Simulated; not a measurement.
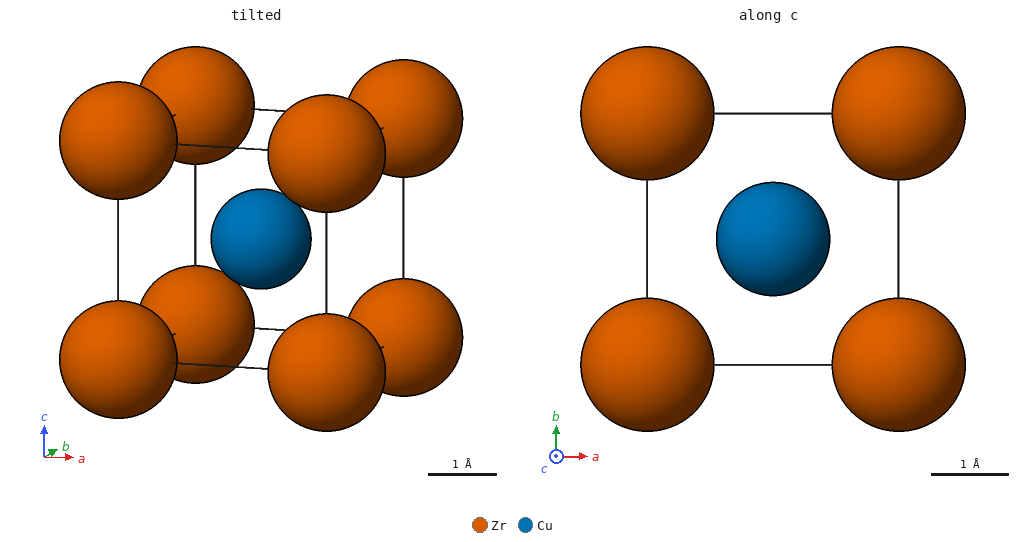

Crystal structure, spheres-only style, seen slightly off an axis and along the c axis. Lines trace the edges of the conventional unit cell.

ZrCu, caesium chloride (CsCl, B2) type, space group Pm-3m (No. 221), a = 3.271 Å, b = 3.271 Å, c = 3.271 Å, α = 90.00°, β = 90.00°, γ = 90.00°. The structure was taken from a structure type filled with these elements by a generator (whether the compound takes this form wasn't checked). Earlier steps of the study, as a rule a relaxation of our own, may have changed the cell and positions, so they can lie some per cent off the listed ones. It was run through an electronic-structure code as a DFT input.

This one geometry was computed with an electronic-structure code (DFT, plane waves, PAW) at five levels of theory: r2SCAN, LDA, PBEsol, PBE and PBE with spin-orbit coupling.

### Which level gives the highest pressure at this volume, and what does that say about its equilibrium volume?

Highest: PBE (0.0 GPa) and PBE with spin-orbit coupling (0.0 GPa), which points to the largest equilibrium volume. Lowest, with the smallest volume: LDA (-8.8 GPa). Levels within 0.5 GPa of each other can't be told apart.

### How does the band gap change with the level of theory?

All levels give a metal.

### Collect the results in a table.

| level | cutoff (eV) | k-mesh of the run's cell | gap (eV) | pressure (GPa) |
| --- | --- | --- | --- | --- |
| r2SCAN | 500 | 10×10×10 | metal | -1.8 |
| LDA | 420 | 10×10×10 | metal | -8.8 |
| PBEsol | 420 | 10×10×10 | metal | -5.1 |
| PBE | 420 | 10×10×10 | metal | 0.0 |
| PBE with spin-orbit coupling | 420 | 10×10×10 | metal | 0.0 |

Gaps are taken on the k-mesh, the band path or extra points of each run.

Wall time of the runs with 2 atoms in the input: PBE single point, 1.1 s; LDA single point, 1.5 s; PBEsol single point, 1.5 s; r2SCAN single point, 3.4 s; PBE single point with spin-orbit coupling, 13 s. They ran on 2 threads of Arm Neoverse V1. Launch command: `dft run input.yaml --threads 2 --pin off --max-ram 2662MiB --backend cpu --events-out ev --progress --plain --runs-dir out`. Each time covers all that its run computed. The hosts were shared with other jobs. The program was a development build.
